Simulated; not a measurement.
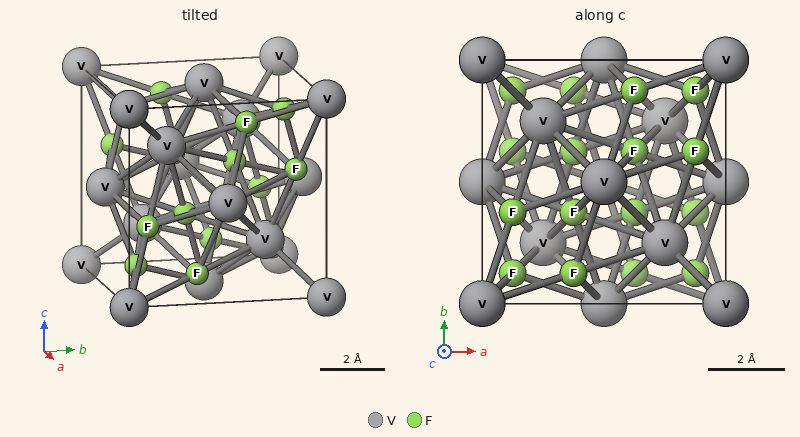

Shown here is a ball-and-stick view of the crystal, taken slightly off an axis and along the c axis. The wireframe shows the conventional unit cell. Cell: a = 6.43 Å, b = 6.43 Å, c = 6.43 Å, α = 90.00°, β = 90.00°, γ = 90.00°.

Starting structure: a structure type filled with these elements by a generator (whether the compound takes this form wasn't checked). Earlier steps of the study may have refined or changed the cell and positions. The program was used for an electronic-structure calculation on it.

Explain the picture.

Answer. It has the composition VF₂. The lattice is face-centred cubic and the space group Fd-3m (No. 227). It adopts the structure known as cubic Laves phase (C15, MgCu₂ type). Content of the cell: 8 V, 16 F (Z = 8). Coordination numbers (contacts within bonding distance): V 16 and F 6.

Setup: DFT PBE, scalar-relativistic, plane waves, PAW; a basis cut at 420 eV, k-points about 0.17 Å⁻¹ apart, Gaussian smearing of 0.1 eV, collinear spins.

Which atoms carry magnetic moments in this run, and how do they order?

Answer. The state reached is ferromagnetic. Sizes: V 2.7 μB; net moment 6.0 μB in the run's cell of 6 atoms.

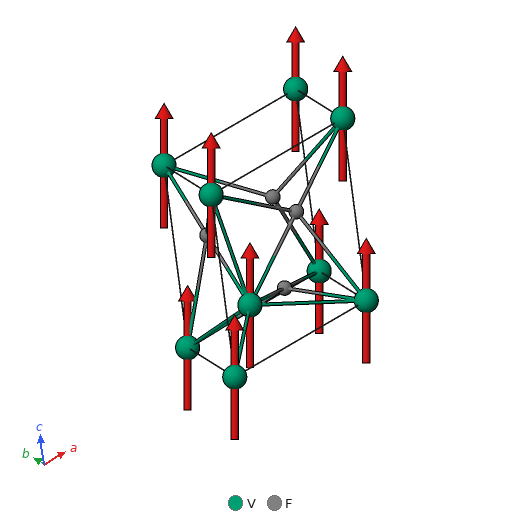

Site moments above 0.25 μB as arrows, small induced ones on non-metal atoms left out (red along the largest or up, blue against, purple across). The run's cell of 6 atoms is drawn, so axes and origin can differ from the first picture.

What is the band gap, if any?

Answer. A metal: bands cross the Fermi level.

Give the Bader charge of each element.

Answer. V +1.35 e; F -0.67 e.

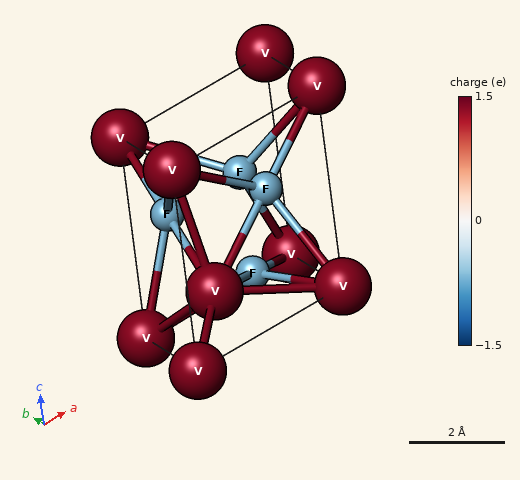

The atoms coloured by those charges. The run's cell of 6 atoms is drawn, so axes and origin can differ from the first picture.

Does this geometry sit at a stationary point of the energy?

Answer. Yes. All forces vanish to within 0.01 eV/Å. The pressure is 0.0 GPa, close to zero.

Run time: the run behind this (6 atoms in its input, 2 SCF iterations) needed 59 s of wall time on one thread of Arm Neoverse V1, with a peak memory of 0.46 GiB. Command: `dft run input.yaml --threads 1 --pin off --max-ram 2560MiB --backend cpu --events-out ev --progress --plain --runs-dir out`. The host was shared, so the time is rough. The program was a development build.
